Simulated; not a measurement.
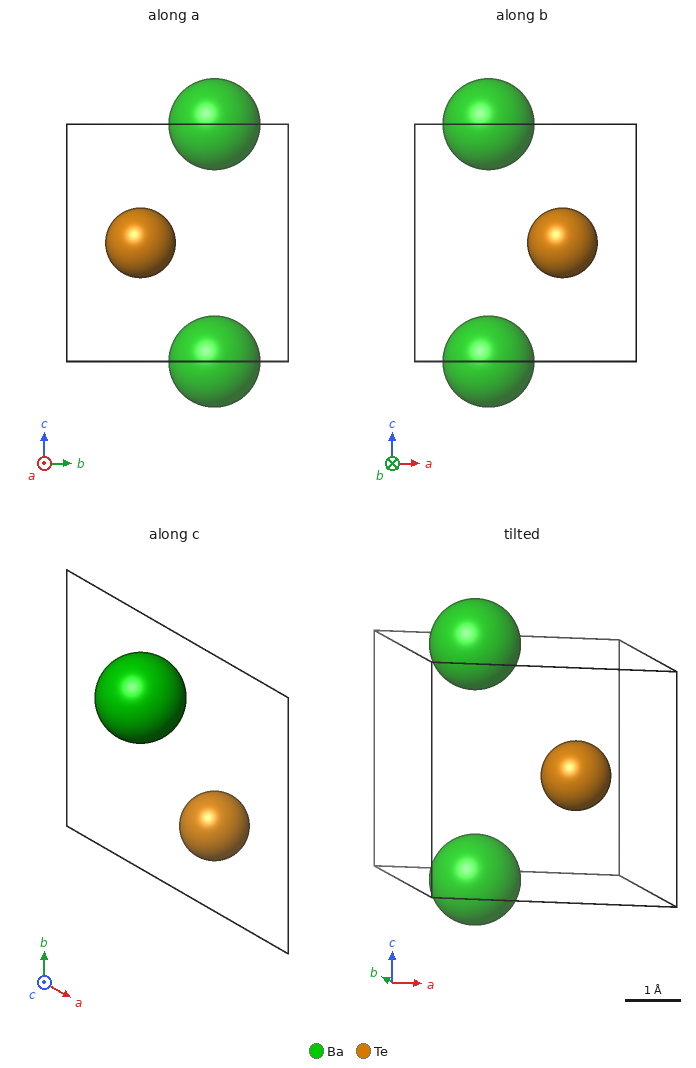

View along the a axis, along the b axis, along the c axis and slightly off an axis, drawn as a spheres-only model. The wireframe shows the conventional unit cell.

Lattice parameters: a = 4.6934 Å, b = 4.6934 Å, c = 4.3501 Å, α = 90.000°, β = 90.000°, γ = 120.000°.

Transcribe the picture into a CIF in P1 with every atom of the cell.

```cif
data_structure
_symmetry_space_group_name_H-M 'P 1'
_symmetry_Int_Tables_number 1
_cell_length_a 4.6934
_cell_length_b 4.6934
_cell_length_c 4.3501
_cell_angle_alpha 90.000
_cell_angle_beta 90.000
_cell_angle_gamma 120.000
_cell_volume 82.99
loop_
_atom_site_label
_atom_site_type_symbol
_atom_site_fract_x
_atom_site_fract_y
_atom_site_fract_z
_atom_site_occupancy
Ba1 Ba 0.3333 0.6667 0.0000 1
Te1 Te 0.6667 0.3333 0.5000 1
```

Origin of the cell: a random cell made by a generator, so it need not be a real form of the compound. It was relaxed at fixed volume with the program, DFT PBE, scalar-relativistic, plane waves, PAW.

Time and hardware: the PBE fixed-volume relaxation behind this (2 atoms in its input) needed 7.1 s of wall time on one thread of Intel Xeon 6975P-C (Granite Rapids), with a peak memory of 0.45 GiB. The host was shared with other jobs. The program was a development build.
